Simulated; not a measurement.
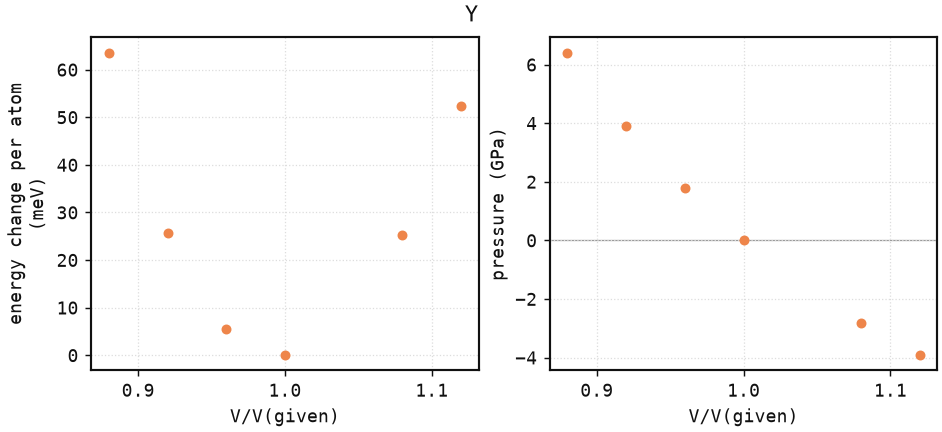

The plot gives the computed energy change per atom and pressure against V/V(given) for Y, space group P6/mmm (No. 191).

Cell as given: a = 5.557 Å, b = 5.557 Å, c = 3.469 Å, α = 90.00°, β = 90.00°, γ = 120.00°; 3 atoms.

Method: plane-wave DFT, scalar-relativistic PAW made under PBE with cores redone for the functional, no dispersion; the given relaxed cell is scaled uniformly, energy at zero smearing counts from the unscaled cell, pressure at the given Fermi-Dirac smearing is positive in compression. Level: PBEsol, no spin polarisation.

- wave cutoff: 420 eV
- smearing width: 0.1 eV
- k mesh: 8×8×10

V(given) is 30.93 Å³/atom.

The point at V/V(given) 1.04 is left out of the plot. What does the calculation give there?

| V/V(given) | energy change per atom (meV) | pressure (GPa) |
| --- | --- | --- |
| 1.04 | 7.24 | −1.52 |

Time and hardware: 7 timed runs behind this (PBEsol equation of state; inputs of 3 atoms) needed 2 to 3.6 s of wall time each (median 2.3 s), on 2 threads of Arm Neoverse V2. The hosts were shared, so the times are rough. The program was a development build.
